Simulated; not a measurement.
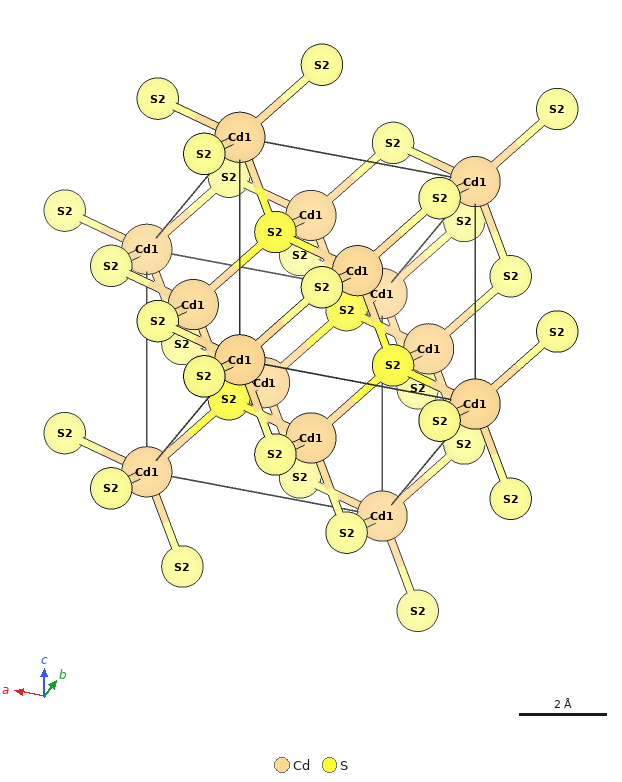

*The structure as given in the input (ball-and-stick view of the cell 4 times as large as that of the calculation, set on its symmetry axes, seen at an oblique angle; neighbours outside the cell are drawn fainter; atoms are numbered from 1 in the order of the input). An atom can appear more than once, as a periodic image.*

Near neighbours in the periodic cell (some may lie outside the picture): Cd has 4 S at 2.55 Å; S has 4 Cd at 2.55 Å.

## Single-point calculation, with input and output: CdS

- system: CdS (F-43m, 2 atoms in the cell)
- method: DFT, r2SCAN, plane waves, PAW, no spin polarisation

The structure was built on a prototype by a generator. The geometry comes from this level: r2SCAN. It belongs to a series of runs on one base structure; here: basis.ecutwfc = 300. Figures and captions count atoms from 1; the log counts them from 0 in places.

Log
```
Warning: basis.ecutwfc = 300 eV is below the records' recommended 500 eV, and the density's cutoff is lower with it unless basis.ecutrho_ratio is high enough to keep the records' density cutoff: compare with a run at a higher cutoff
scf.n_extra_bands = 4 over 13 filled bands (N_el = 26.0): the run solves 17 bands
Engine: dft, aarch64-unknown-linux-gnu
Pseudopotentials: kind: paw
Pseudopotential: Cd, paw, valence charge 20, recommended cutoff 500 eV (meta_gga), Cd.paw
Pseudopotential: S, paw, valence charge 6, recommended cutoff 500 eV (meta_gga), S.paw
Functional definition: r2SCAN
  parameter k0 = 0.174
  parameter k1 = 0.065
  parameter a1 = 4.9479
  exchange = r2scan_x(k0 = k0, k1 = k1, a1 = a1)
  correlation = r2scan_c
Crystal: 2 atoms, lattice volume = 50.784 Å³
Basis set: ecut = 300 eV, 609 PW (Γ), exchange–correlation on 96×96×96 points (64 copies of the dense FFT grid, shifted against one another)
Bands: 17, of which v1, the nominal top of the filled ones, is band 13 counted from 1 (12 counted from 0)
Symmetry: 24 space group operations
Space group: F-43m (ITA 216), of the structure as read, at distance tolerance 3.7e-5 Å
k-points: 16 of 216 (time reversal used)
Non-local potential: Cd, projectors of the file, l = 0: 3, l = 1: 2, l = 2: 2, l = 3: 1
Non-local potential: S, projectors of the file, l = 0: 2, l = 1: 2, l = 2: 2
PAW form: soft (Blöchl's): semilocal exchange-correlation on the pseudo side does not see the compensation charge
PAW frozen core: Cd, regenerated for the run's functional (the file was generated under x = pbe(κ = 0.804, μ = 0.2195149727645171), c = pbe(β = 0.06672455060314922))
PAW frozen core: S, regenerated for the run's functional (the file was generated under x = pbe(κ = 0.804, μ = 0.2195149727645171), c = pbe(β = 0.06672455060314922))
PAW one-centre angular grid: Cd, 590 points (default); XC on 160 Gauss nodes
PAW one-centre angular grid: S, 302 points (default); XC on 160 Gauss nodes
Initial density: superposition of atomic densities (neutral atoms: chi_scale 0, normalization atom), corrected by the library's trained network
Initial wavefunctions: pseudopotential atomic-orbital guess
Functional: x = r2scan, c = r2scan; τ floored in thin density (d = 2e-4 eV/Å³)
SCF iter   1: F=—  HF=-9175.459957 eV  |F-HF|=—  |Δ(HF+E_count)|=         —  Δρ=6.61e-3  dr2=8.00e-3  dr2_τ=1.95e-2  ethr=1.77e-3  ⟨swp⟩=4.9  Hψ=1156  notcnv=0  defer=29
preconditioner: auto → none  [insulator: Δε(μ)=1.516 eV  Ē_g=12.995 eV  n_scr=14 (ndim 8)  ℏωp=22.1 eV  f_vac=0.135  ε∞_Penn≈3.9]
SCF iter   2: F=—  HF=-9175.474051 eV  |F-HF|=—  |Δ(HF+E_count)|=   1.41e-2  Δρ=3.48e-3  dr2=2.28e-3  dr2_τ=6.27e-4  ethr=3.08e-5  ⟨swp⟩=2.6  Hψ=537  notcnv=0  defer=29
SCF iter   3: F=—  HF=-9175.476072 eV  |F-HF|=—  |Δ(HF+E_count)|=   2.02e-3  Δρ=9.63e-4  dr2=7.13e-4  dr2_τ=6.17e-5  ethr=8.77e-6  ⟨swp⟩=2.0  Hψ=451  notcnv=0  defer=29
SCF iter   4: F=—  HF=-9175.475867 eV  |F-HF|=—  |Δ(HF+E_count)|=   2.05e-4  Δρ=1.01e-4  dr2=6.49e-6  dr2_τ=6.96e-7  ethr=2.74e-6  ⟨swp⟩=2.3  Hψ=429  notcnv=0  defer=29
SCF iter   5: F=—  HF=-9175.475867 eV  |F-HF|=—  |Δ(HF+E_count)|=   1.54e-8  Δρ=4.84e-5  dr2=7.62e-7  dr2_τ=4.65e-8  ethr=2.50e-8  ⟨swp⟩=2.1  Hψ=433  notcnv=0  defer=4
SCF iter   6: F=-9175.475868 eV  HF=-9175.475868 eV  |F-HF|=2.81e-8  |Δ(HF+E_count)|=   5.86e-7  Δρ=1.08e-5  dr2=4.31e-8  dr2_τ=5.44e-9  ethr=3.85e-10  ⟨swp⟩=6.1  Hψ=1255  notcnv=0
SCF 1 converged in 6 iterations: F = -9175.475868 eV  dr2 = 4.31e-8
  greatest PAW one-centre occupation: 1.002 electrons in one spin orbital (limit 2), on the Cd atom at site 0 (counted from 0), in its partial waves of l = 1
```

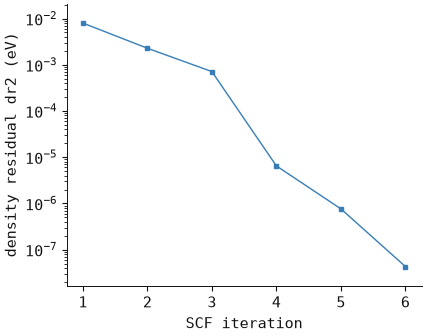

*Convergence of the self-consistent field: density residual dr2 against the SCF iteration.*

The residual falls at every step.

```
SCF converged after 6 iterations
Free energy (F): -9175.475868 eV
Harris-Foulkes:  -9175.475868 eV  (|F-HF|=2.81e-8)
Internal energy: -9175.475868 eV  (E = F + TS)
E sigma→0 (E₀):  -9175.475868 eV
Fermi energy:    6.314239 eV
--- Per-component energies (eV) ---
  E_band       = -541.861770
  E_kinetic    = 613.349290
  E_local      = -4048.670183  (includes V_loc(G=0)·N_el)
  E_nonlocal   = 61.969649
  E_hartree    = 1858.711626
  E_xc         = -260.126988
  E_vxc        = -340.499503  (∫ρ·V_xc dr)
  E_paw        = -4715.958076  (= ΣΔE_a)
  E_vpaw       = -567.201657  (= ΣTr[D̂ρ^β])
  E_aug_tail   = 0.000014  (compensation charges beyond the density's cutoff)
  E_vtau       = 21.767044  (kinetic-family band-sum trace: ∫τ·v_τ [+ j·A + Jᵃ·Aᵃ] dr)
  E_ewald      = -2684.076663
  E_core_change = -0.674537  (= ΣΔE_core)
  E_smearing   = -0.000000  (= −TS)
  E_closure    = -0.000000  (closes the sum)
  Σ components = -9175.475868   (vs F -9175.475868, Δ=0.00e0)
--- Forces (eV/Å), atoms counted from 1 ---
  atom   1  Cd     0.00000000    -0.00000000    -0.00000000
  atom   2  S     -0.00000000     0.00000000     0.00000000
  max |Σ_I F_I| component: 6.48e-17 eV/Å
--- Stress (GPa, compression-positive) ---
        0.013381      -0.000000       0.000000
        0.000000       0.013381       0.000000
       -0.000000       0.000000       0.013381
  P = ⅓ Tr σ = 0.0134 GPa (0.134 kbar)
--- Band table (eV; the first three rows and the last of 16) ---
  k-point 0: bands = ["-97.8007", "-57.9546", "-57.9546", "-57.9546", "-6.3960", "-1.6300", "-1.6300", "-1.6300", "-1.1629", "-1.1629", "6.3142", "6.3142", "6.3142", "7.8631", "13.3997", "13.3997", "13.3997"]
  k-point 1: bands = ["-97.8006", "-57.9539", "-57.9539", "-57.9539", "-6.2934", "-1.5900", "-1.5900", "-1.5217", "-1.1577", "-1.1577", "4.8727", "6.1179", "6.1179", "8.9939", "12.9881", "13.7185", "13.7185"]
  k-point 2: bands = ["-97.8006", "-57.9549", "-57.9543", "-57.9543", "-6.0906", "-1.5312", "-1.5312", "-1.1527", "-1.1449", "-1.1449", "2.9805", "5.7551", "5.7551", "9.7209", "13.4217", "13.9027", "13.9027"]
  k-point 15: bands = ["-97.8006", "-57.9546", "-57.9543", "-57.9538", "-5.8649", "-1.3968", "-1.3592", "-1.2351", "-1.1191", "-0.5851", "2.5078", "4.2074", "4.2366", "11.3699", "11.8357", "15.0137", "15.1021"]
```

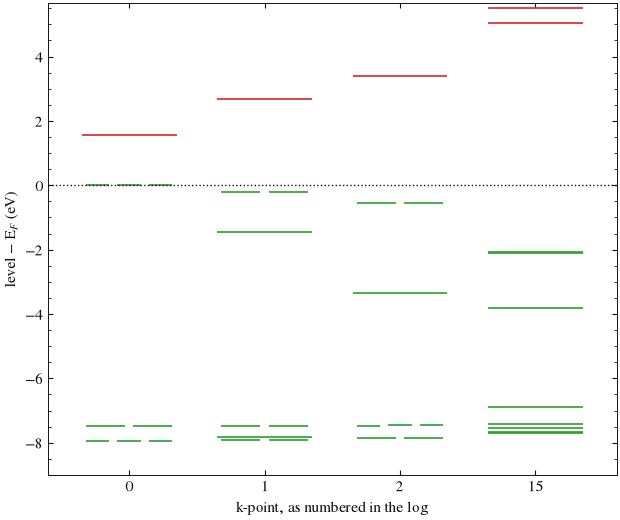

*Kohn–Sham levels near the Fermi level (dotted) at the few k-points that the log prints; levels within 0.02 eV of each other stand side by side.*

Among these points the highest filled and lowest empty levels are 1.55 eV apart, which is the gap on the mesh.

The run was set up as follows.

The input
```yaml
crystal:
  lattice:
    - [0.0, 2.93921484, 2.93921484]
    - [2.93921484, 0.0, 2.93921484]
    - [2.93921484, 2.93921484, 0.0]
  atoms:
    - { symbol: Cd, position: [0.0, 0.0, 0.0] }
    - { symbol: S, position: [0.25, 0.25, 0.25] }
kpoints:
  mp_grid: { grid: [6, 6, 6] }
hamiltonian:
  xc: r2scan
scf:
  occupations: { method: fixed }
  n_extra_bands: 4
output:
  forces: true
  stress: true
  eigenvalues: true
basis:
  ecutwfc: 300
```

Run as:
```bash
dft run input.yaml --threads 4 --pin off --max-ram 3686MiB --backend cpu --events-out ev --progress --plain --runs-dir out
```

Key numbers

```json
{"quantity": "outcome", "value": "converged"}
{"quantity": "space group (tolerance 0.01 Å)", "value": "F-43m (216)"}
{"quantity": "electrons treated", "value": "26"}
{"quantity": "free energy", "value": "−9175.4759 eV"}
{"quantity": "Fermi energy", "value": "6.314 eV"}
{"quantity": "gap on the k-point mesh", "value": "1.55 eV"}
{"quantity": "pressure", "value": "0.01 GPa"}
{"quantity": "largest force (length of the vector)", "value": "under 0.001 eV/Å"}
{"quantity": "hardware", "value": "4 threads of Arm Neoverse V1, 112 GiB of memory available, shared host"}
{"quantity": "wall time", "value": "0.75 s (CPU time 2.1 s)"}
{"quantity": "peak memory", "value": "0.34 GiB"}
```

Remarks

Settings noted for this run: basis.ecutwfc = 300. The program warns: the cutoff is below the recommended one.
